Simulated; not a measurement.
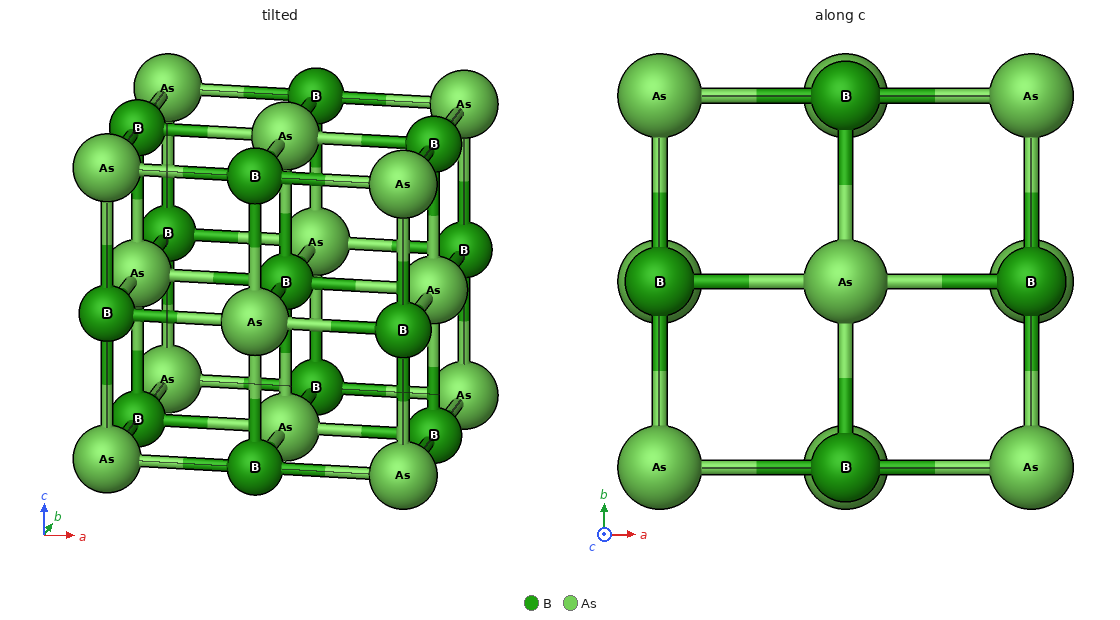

View slightly off an axis and along the c axis, drawn as a ball-and-stick model. The conventional unit cell is outlined; an atom on or near a face, edge or corner is repeated at each equivalent position. Cell: a = 4.61 Å, b = 4.61 Å, c = 4.61 Å, α = 90.00°, β = 90.00°, γ = 90.00°.

The structure comes from a structure type filled with these elements by a generator (whether the compound takes this form wasn't checked). Earlier steps of the study may have refined or changed the cell and positions. It went into a calculation with the program.

### State composition, symmetry and coordination.

The material is BAs. The structure has Fm-3m (No. 225) symmetry and a face-centred cubic lattice. Type of structure: rock salt (NaCl type). In the cell are 4 B, 4 As, which makes 4 formula units. Counting atoms within bonding range gives coordination numbers of B 6 and As 6.

The calculation: DFT PBE, scalar-relativistic, plane waves, PAW, with an energy cutoff of 420 eV, k-points about 0.12 Å⁻¹ apart, Gaussian smearing of 0.1 eV, no spin polarisation.

### What is the electronic character?

A metal: bands cross the Fermi level.

### What does a Bader analysis give?

B -0.18 e; As +0.18 e.

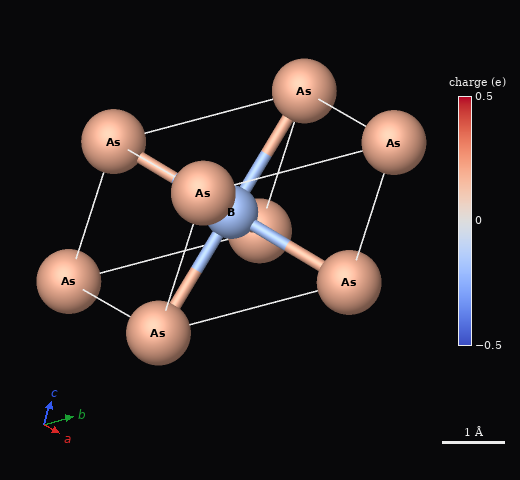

The atoms coloured by those charges. The run's cell of 2 atoms is drawn, so axes and origin can differ from the first picture.

### Is this the optimised geometry for these settings?

Yes. All forces vanish to within 0.01 eV/Å. The pressure is 0.0 GPa, close to zero.

Run time: the PBE single point behind this (2 atoms in its input) took 76 s of wall time on one thread of Intel Xeon at 2.5 GHz (Skylake/Cascade Lake), with a peak memory of 0.39 GiB. The command was `dft run input.yaml --threads 1 --pin off --max-ram 2560MiB --backend cpu --events-out ev --progress --plain --runs-dir out`. The host was shared, so the time is rough. The program was a development build.
